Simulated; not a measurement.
# Run report: ZrO₂, geometry relaxation

ZrO₂ (3 atoms in the cell), computed with DFT PBE, scalar-relativistic, plane waves, PAW, no spin polarisation.

The structure was made by a generator, so it may or may not be a known phase.

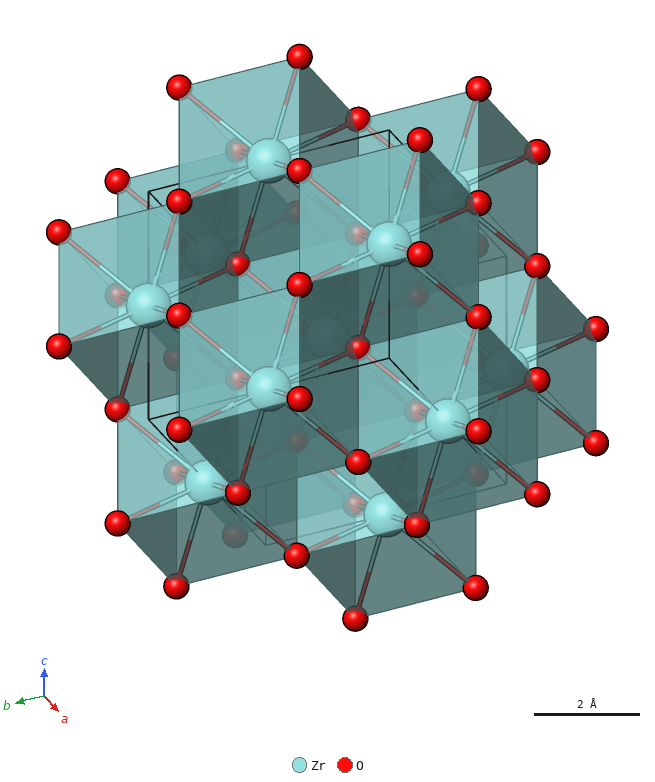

Fig. 1: The structure as given in the input (polyhedral view of the cell 4 times as large as that of the calculation, set on its symmetry axes, seen at an oblique angle; polyhedra are completed across the faces of the cell).

Summary:

| quantity | value |
| --- | --- |
| outcome | converged |
| space group (tolerance 0.01 Å) | Fm-3m (225) |
| electrons treated | 24 |
| free energy | −5323.8204 eV |
| Fermi energy | 13.565 eV |
| gap on the k-point mesh | 3.32 eV |
| pressure | −0.01 GPa |
| final volume | 33.47 Å³ |
| largest force (length of the vector) at the end | under 0.001 eV/Å |
| final cell | a = 3.617 Å, b = 3.617 Å, c = 3.617 Å, α = 60.00°, β = 60.00°, γ = 60.00° |
| hardware | 1 thread of Arm Neoverse V2, 24 GiB of memory available, shared host |
| wall time | 2 s |
| peak memory | 0.3 GiB |

Input file:
```yaml
crystal:
  lattice:
    - [0.0, 2.5579471206, 2.5579471206]
    - [2.5579471206, 0.0, 2.5579471206]
    - [2.5579471206, 2.5579471206, 0.0]
  atoms:
    - { symbol: Zr, position: [0.5, 0.5, 0.5] }
    - { symbol: O, position: [0.75, 0.75, 0.75] }
    - { symbol: O, position: [0.25, 0.25, 0.25] }
basis:
  ecutwfc: 420
kpoints:
  mp_grid: { grid: [8, 8, 8] }
hamiltonian:
  xc: pbe
scf:
  occupations: { method: gaussian, width: 0.02 }
output:
  forces: true
  stress: true
  eigenvalues: true
  write_density: true
  write_potential: true
  elf: true
  volumetric_format: npy
relax:
  adjacent_minimum: "off"
  f_tol: 0.01
  max_steps: 80
  cell: { stress_tol: 0.05 }
```

Command:
```bash
dft run input.yaml --threads 1 --pin off --max-ram 2560MiB --backend cpu --events-out ev --progress --plain --runs-dir out
```

The program's output:
```
Engine: dft, aarch64-unknown-linux-gnu
Pseudopotentials: kind: paw
Pseudopotential: Zr, paw, valence charge 12, recommended cutoff 420 eV (normal), Zr.paw
Pseudopotential: O, paw, valence charge 6, recommended cutoff 420 eV (normal), O.paw
Functional definition: PBE
  parameter kappa = 0.804
  parameter beta = 0.06672455060314922
  exchange = pbe_x(kappa = kappa, mu = beta*pi^2/3)
  correlation = pbe_c(beta = beta)
Crystal: 3 atoms, lattice volume = 33.474 Å³
Basis set: ecut = 420 eV, 645 PW (Γ), exchange–correlation on 50×50×50 points (8 copies of the dense FFT grid, shifted against one another)
Bands: 16, of which v1, the nominal top of the filled ones, is band 12 counted from 1 (11 counted from 0)
Symmetry: 48 space group operations
Space group: Fm-3m (ITA 225), of the structure as read, at distance tolerance 3.2e-5 Å
k-points: 29 of 512
Non-local potential: Zr, projectors of the file, l = 0: 3, l = 1: 2, l = 2: 2, l = 3: 2
Non-local potential: O, projectors of the file, l = 0: 2, l = 1: 2, l = 2: 1
PAW form: soft (Blöchl's): semilocal exchange-correlation on the pseudo side does not see the compensation charge
PAW one-centre angular grid: Zr, 590 points (default); XC on 64 Gauss nodes
PAW one-centre angular grid: O, 110 points (default); XC on 64 Gauss nodes
Initial density: superposition of atomic densities (neutral atoms: chi_scale 0, normalization atom), corrected by the library's trained network
Initial wavefunctions: pseudopotential atomic-orbital guess
Functional: x = pbe(κ = 0.804, μ = 0.2195149727645171), c = pbe(β = 0.06672455060314922)
SCF iter   1: F=—  HF=-5323.820738 eV  |F-HF|=—  |Δ(HF+E_count)|=         —  Δρ=2.20e-3  dr2=1.14e-3  ethr=1.77e-3  ⟨swp⟩=6.0  Hψ=2193  notcnv=0
preconditioner: auto → none  [insulator: Δε(μ)=3.350 eV  Ē_g=17.156 eV  σ=0.020 eV  W_gap=1.00  n_scr=14 (ndim 8)  ℏωp=30.1 eV  f_vac=0.026  D(μ)=0.00/eV (n_scr^D=0)  ε∞_Penn≈4.1]
SCF iter   2: F=—  HF=-5323.820564 eV  |F-HF|=—  |Δ(HF+E_count)|=   1.75e-4  Δρ=1.54e-3  dr2=6.42e-4  ethr=4.74e-6  ⟨swp⟩=2.0  Hψ=1154  notcnv=0
SCF iter   3: F=—  HF=-5323.820432 eV  |F-HF|=—  |Δ(HF+E_count)|=   1.32e-4  Δρ=5.70e-4  dr2=1.81e-5  ethr=2.68e-6  ⟨swp⟩=2.0  Hψ=687  notcnv=0
SCF iter   4: F=—  HF=-5323.820351 eV  |F-HF|=—  |Δ(HF+E_count)|=   8.05e-5  Δρ=1.70e-4  dr2=1.81e-6  ethr=7.54e-8  ⟨swp⟩=2.0  Hψ=800  notcnv=0
iter 5 did not close the SCF: its close was put off for the readings that it lacked (scf_convergence_deferred on its scf_iter line)
SCF iter   5: F=-5323.820359 eV  HF=-5323.820359 eV  |F-HF|=3.81e-8  |Δ(HF+E_count)|=   7.64e-6  Δρ=1.23e-5  dr2=1.25e-8  ethr=7.53e-9  ⟨swp⟩=2.0  Hψ=810  notcnv=0
SCF iter   6: F=-5323.820359 eV  HF=-5323.820359 eV  |F-HF|=3.85e-10  |Δ(HF+E_count)|=   4.39e-8  Δρ=1.25e-6  dr2=2.11e-10  ethr=5.21e-11  ⟨swp⟩=5.6  Hψ=2721  notcnv=0
SCF 1 converged in 6 iterations: F = -5323.820359 eV  dr2 = 2.11e-10
  greatest PAW one-centre occupation: 0.995 electrons in one spin orbital (limit 2), on the Zr atom at site 0 (counted from 0), in its partial waves of l = 0
relax step   1: F+E_penalty+E_count = -5323.82035908 eV  Δ(F+E_penalty+E_count) = +0.000e0 eV  max|allowed force component| = 2.120e-18 eV/Å  Δτ_max = 0.0000 Å  P = -0.006 GPa  Ω = 33.474 Å³  (6 SCF iters, dr2 threshold 1.00e-7 eV, accepted)
Initial density: handed on by an earlier stage of this run
Initial wavefunctions: pseudopotential atomic-orbital guess (no wavefunctions were taken with the density)
iter 1 solved again at ethr=4.53e-8 eV; its pass at ethr=3.10e-3 eV (dr2=1.09e-5 eV) is discarded
SCF iter   1: F=—  HF=-5323.820483 eV  |F-HF|=—  |Δ(HF+E_count)|=         —  Δρ=5.49e-6  dr2=6.90e-9  ethr=4.53e-8  ⟨swp⟩=3.4  Hψ=3613  notcnv=0
preconditioner: auto → none  [insulator: Δε(μ)=3.317 eV  Ē_g=17.142 eV  σ=0.020 eV  W_gap=1.00  n_scr=14 (ndim 8)  ℏωp=30.1 eV  f_vac=0.026  D(μ)=0.00/eV (n_scr^D=0)  ε∞_Penn≈4.1]
SCF iter   2: F=—  HF=-5323.820359 eV  |F-HF|=—  |Δ(HF+E_count)|=   1.24e-4  Δρ=7.97e-6  dr2=1.99e-8  ethr=2.87e-11  ⟨swp⟩=3.0  Hψ=1136  notcnv=0
SCF iter   3: F=—  HF=-5323.820359 eV  |F-HF|=—  |Δ(HF+E_count)|=   3.95e-9  Δρ=3.09e-6  dr2=2.46e-9  ethr=2.87e-11  ⟨swp⟩=2.0  Hψ=646  notcnv=0
SCF iter   4: F=—  HF=-5323.820359 eV  |F-HF|=—  |Δ(HF+E_count)|=  1.46e-11  Δρ=1.81e-6  dr2=6.77e-10  ethr=1.03e-11  ⟨swp⟩=1.4  Hψ=477  notcnv=0
SCF iter   5: F=—  HF=-5323.820359 eV  |F-HF|=—  |Δ(HF+E_count)|=  2.21e-10  Δρ=7.70e-7  dr2=1.40e-10  ethr=2.82e-12  ⟨swp⟩=2.4  Hψ=639  notcnv=0
SCF iter   6: F=-5323.820359 eV  HF=-5323.820359 eV  |F-HF|=1.82e-12  |Δ(HF+E_count)|=  2.73e-11  Δρ=1.91e-7  dr2=8.23e-12  ethr=1.00e-12  ⟨swp⟩=4.7  Hψ=2192  notcnv=0
SCF 2 converged in 6 iterations: F = -5323.820359 eV  dr2 = 8.23e-12
relax step   2: F+E_penalty+E_count = -5323.82035908 eV  Δ(F+E_penalty+E_count) = -1.019e-10 eV  max|allowed force component| = 3.469e-18 eV/Å  Δτ_max = 0.0000 Å  P = -0.006 GPa  Ω = 33.474 Å³  stress off target by 5.60e-3 GPa  SCF on the basis re-selected at this cell (its energy is not comparable with the rows above)  (6 SCF iters)
```

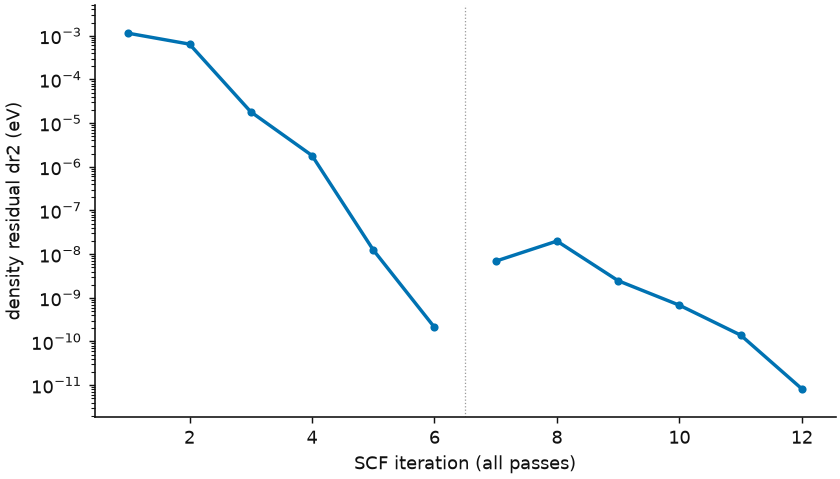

Fig. 2: Convergence of the self-consistent field: density residual dr2 against the SCF iteration. The dotted lines part the SCF passes of the relaxation: geometry steps, rejected trials and re-solves on a re-selected basis. The passes take 6 and 6 iterations.

```
basis re-selected at this cell: Δ(F+E_penalty+E_count) = -1.019e-10 eV, ΔP = +0.000 GPa vs the last step (what re-selecting the basis moved, of the pressure what is left beyond the Pulay correction that the steps carried, after the strain that the cell walked since its last selection, with what the two solves' SCF thresholds leave and, on support functions, any second-order correction that the steps lacked; it is no measure of the basis error at this ecutwfc). This SCF's stress stands 5.60e-3 GPa from its target on what of the cell is left free (relax.cell.stress_tol is 5.00e-2 GPa) and its largest allowed force component is 3.47e-18 eV/Å (relax.f_tol is 1.00e-2 eV/Å): within both
SCF converged after 6 iterations
Free energy (F): -5323.820359 eV
Harris-Foulkes:  -5323.820359 eV  (|F-HF|=1.82e-12)
Internal energy: -5323.820359 eV  (E = F + TS)
E sigma→0 (E₀):  -5323.820359 eV
Fermi energy:    13.564734 eV
--- Per-component energies (eV) ---
  E_band       = -66.667041
  E_kinetic    = 686.587467
  E_local      = -1151.702366  (includes V_loc(G=0)·N_el)
  E_nonlocal   = 171.102821
  E_hartree    = 379.860110
  E_xc         = -311.768161
  E_vxc        = -382.578440  (∫ρ·V_xc dr)
  E_paw        = -3268.711997  (= ΣΔE_a)
  E_vpaw       = -149.801759  (= ΣTr[D̂ρ^β])
  E_aug_tail   = 0.004986  (compensation charges beyond the density's cutoff)
  E_ewald      = -1829.193220
  E_smearing   = -0.000000  (= −TS)
  E_closure    = -0.000000  (closes the sum)
  Σ components = -5323.820359   (vs F -5323.820359, Δ=0.00e0)
--- Forces (eV/Å), atoms counted from 1 ---
  atom   1  Zr     0.00000000     0.00000000    -0.00000000
  atom   2  O     -0.00000000    -0.00000000     0.00000000
  atom   3  O      0.00000000    -0.00000000     0.00000000
  max |Σ_I F_I| component: 3.47e-18 eV/Å
--- Stress (GPa, compression-positive) ---
       -0.005604       0.000000       0.000000
        0.000000      -0.005604      -0.000000
       -0.000000       0.000000      -0.005604
  P = ⅓ Tr σ = -0.0056 GPa (-0.056 kbar)
--- Band table (eV; the first three rows and the last of 29) ---
  k-point 0: bands = ["-36.2478", "-14.0648", "-14.0648", "-14.0648", "-6.2188", "-3.7142", "6.7627", "6.7627", "6.7627", "11.3786", "11.3786", "11.3786", "15.2232", "15.2232", "18.3731", "21.0867"]
  k-point 1: bands = ["-36.2415", "-14.1682", "-14.0745", "-14.0745", "-6.0111", "-3.8647", "6.9101", "6.9101", "7.1692", "11.0124", "11.1061", "11.1061", "15.4988", "15.4988", "18.8425", "20.5874"]
  k-point 2: bands = ["-36.2263", "-14.4023", "-14.0978", "-14.0978", "-5.5592", "-4.1396", "7.2730", "7.2730", "8.1321", "10.2829", "10.6245", "10.6245", "15.8951", "15.8951", "18.6208", "20.4545"]
  k-point 28: bands = ["-36.1903", "-14.5014", "-14.5014", "-14.2317", "-4.5219", "-4.5219", "7.2297", "7.3091", "9.5553", "9.5553", "10.5477", "11.7090", "16.2824", "16.4107", "18.0627", "18.0627"]
--- Relaxed structure (1 steps of the walk, 1 accepted, 1 SCFs on fresh bases) ---
  F+E_penalty+E_count = -5323.82035908 eV   max|allowed force component| = 3.469e-18 eV/Å   (the final SCF, on the basis selected at the relaxed cell)
  cell:  # Å, volume = 33.4738 Å³
    - [0.0, 2.5579471206, 2.5579471206]
    - [2.5579471206, 0.0, 2.5579471206]
    - [2.5579471206, 2.5579471206, 0.0]
  atoms:
    - { symbol: Zr, position: [0.49999999999999994, 0.49999999999999994, 0.49999999999999994] }
    - { symbol: O, position: [0.75, 0.75, 0.75] }
    - { symbol: O, position: [0.24999999999999997, 0.24999999999999997, 0.24999999999999997] }
```

Trajectory as extended XYZ (Å, eV, eV/Å), 2 frames, from step=1 to step=2:
```
3
Lattice="0.0000 2.5579 2.5579 2.5579 0.0000 2.5579 2.5579 2.5579 0.0000" Properties=species:S:1:pos:R:3:forces:R:3 step=1 energy=-5323.82036 pressure_GPa=-0.01
Zr    2.5579    2.5579    2.5579    0.0000   0.0000   0.0000
O     3.8369    3.8369    3.8369    0.0000   0.0000   0.0000
O     1.2790    1.2790    1.2790    0.0000   0.0000   0.0000
3
Lattice="0.0000 2.5579 2.5579 2.5579 0.0000 2.5579 2.5579 2.5579 0.0000" Properties=species:S:1:pos:R:3:forces:R:3 step=2 energy=-5323.82036 pressure_GPa=-0.01
Zr    2.5579    2.5579    2.5579    0.0000   0.0000   0.0000
O     3.8369    3.8369    3.8369    0.0000   0.0000   0.0000
O     1.2790    1.2790    1.2790    0.0000   0.0000   0.0000
```

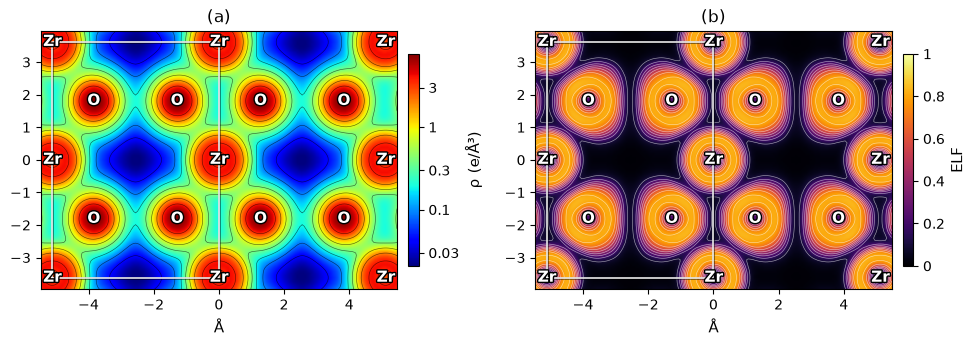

Fig. 3: (a) valence pseudo-density; (b) ELF on the (110) plane of the conventional cell. The section cuts through Zr and O sites. Zr–O (2.22 Å): ρ is about 0.51 e/Å³ halfway; the ELF peaks at about 0.85 in the valence shell of O, 0.6 Å from its nucleus, and drops to about 0.20 between the two atoms. Away from the nuclei the density in this plane falls to 0.02 e/Å³ at its lowest. The strong features right at Zr lie inside the PAW spheres (semicore, d or f shells) and say nothing about bonding. The fields are those of the smooth PAW valence density.

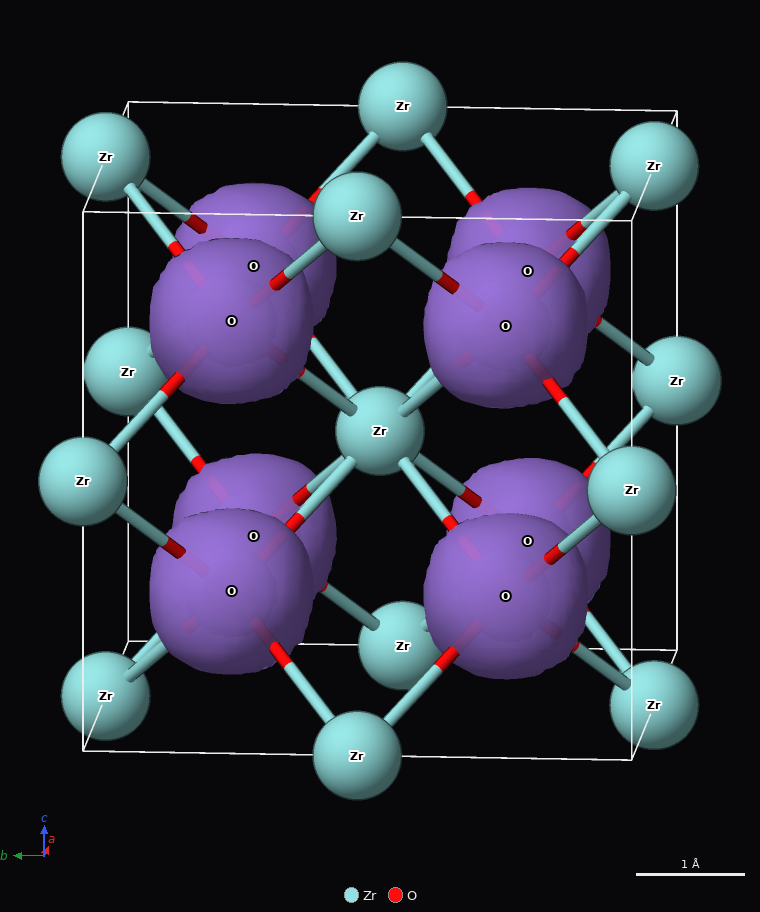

Fig. 4: Isosurface of the electron localisation function at 0.75 (purple), seen at an oblique angle. Only the valence region is drawn (cores and ρ < 0.01 e/Å³ removed). Sticks mark near contacts. The outline is the cell set on symmetry axes. Along the contacts the grid gives the following. Zr–O (2.22 Å): the ELF peaks at about 0.85 in the valence shell of O, 0.6 Å from its nucleus, and drops to about 0.20 between the two atoms.
